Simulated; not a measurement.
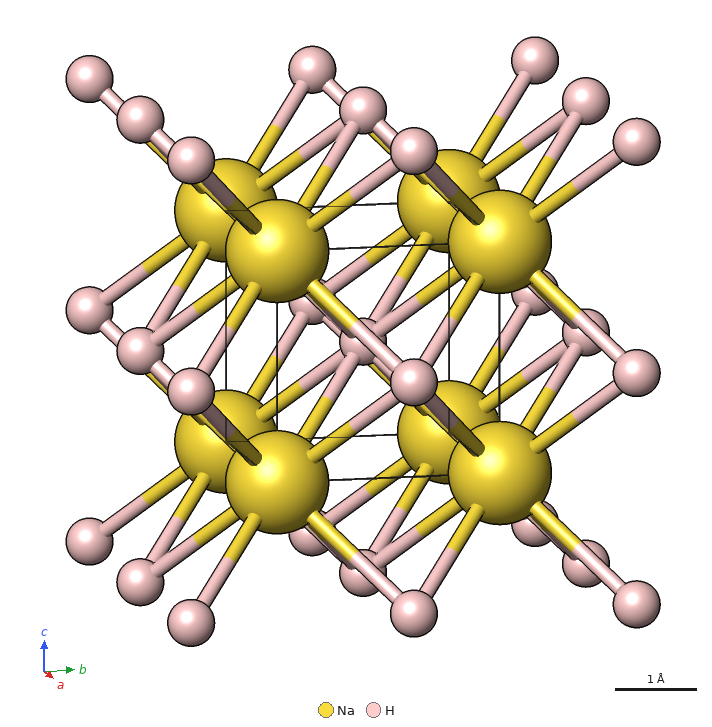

The crystal in a ball-and-stick representation, seen slightly off an axis. Lines trace the edges of the unit cell. The first bonded neighbours in the surrounding cells are also shown.

NaH, a = 2.849 Å, b = 2.849 Å, c = 2.932 Å, α = 90.00°, β = 90.00°, γ = 90.00°. Strictly the space group is P4/mmm (No. 123, within 0.01 Å). It is a distorted form of a primitive cubic structure, space group Pm-3m (No. 221) within 0.25 Å: caesium chloride (CsCl, B2) type. Starting structure: a structure type filled with these elements by a generator (whether the compound takes this form wasn't checked). The cell was then strained or its atoms displaced on purpose. The program was used for an electronic-structure calculation on it.

This one geometry was computed with an electronic-structure code (DFT, plane waves, PAW) at three levels of theory: r2SCAN, HSE06 and PBE. It was relaxed with r2SCAN and then strained.

How does the band gap change with the level of theory?

PBE: a gap of 0.84 eV, indirect; r2SCAN: a gap of 1.41 eV, indirect; HSE06: a gap of 1.70 eV, indirect.

Collect the results in a table.

| level | cutoff (eV) | k-mesh of the run's cell | gap (eV) | pressure (GPa) |
| --- | --- | --- | --- | --- |
| r2SCAN | 500 | 8×8×8 | 1.41 | 1.7 |
| HSE06 | 420 | 6×6×6 | 1.70 | 2.0 |
| PBE | 420 | 8×8×8 | 0.84 | 2.6 |

Gaps are taken on the k-mesh, the band path or extra points of each run.

Wall times with 2 atoms in the input: PBE single point, 1.4 s; r2SCAN single point, 2.7 s; HSE06 single point, 33 s. They ran on 4 threads (processor not recorded). Launch command: `dft run input.yaml --threads 4 --pin off --max-ram 3686MiB --backend cpu --events-out ev --progress --plain --runs-dir out`. The times give a sense of scale, and aren't a controlled comparison. The program was a development build.
